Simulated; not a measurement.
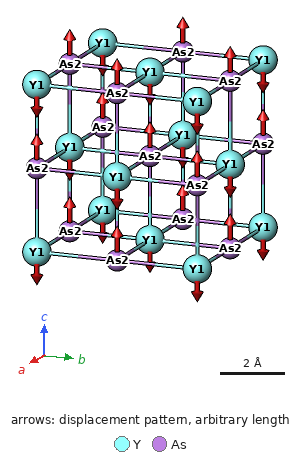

The lowest optical mode of solid YAs (a generated structure) at a fixed volume, space group Fm-3m (No. 225), at the zone centre. The red arrows are the displacements of the atoms (eigenvector over the root of the mass), of arbitrary overall length and sign. Style: ball-and-stick. Shown: the conventional cell (4 times the calculation's cell), slightly off an axis. Lengths and directions refer to the drawn axes.

Level of theory: DFT LDA, scalar-relativistic, plane waves, PAW. Set-up: plane-wave cutoff 420 eV; k-point mesh 14 × 14 × 14; occupations fermi dirac; smearing width 0.15 eV; no spin polarisation.

The frequencies depend somewhat on the k-mesh and the smearing.

Is this crystal at a minimum with respect to the drawn distortion?

Yes: this softest mode has a real frequency, and so have all others here. That speaks for this wave vector alone: the rest of the zone isn't judged here. This is the T₁u mode (triply degenerate; one member of the set is drawn) at 247 cm⁻¹, the only optical level, infrared-active by symmetry. The As sublattice moves against the Y sublattice, along c; it stretches short As–Y bonds (2.73 Å); the kinetic energy is shared as As 54 %, Y 46 %. In this calculation the crystal has no gap, so free carriers would screen its infrared response.

Cost: the LDA phonon run behind this took 28 s on one thread of Intel Xeon 6975P-C (Granite Rapids), with a peak memory of 0.81 GiB. The command was `dft run input.yaml --threads 1 --pin off --max-ram 1228MiB --backend cpu --events-out ev --progress --plain --runs-dir out`. The host was shared, so the time is rough. The program was a development build.
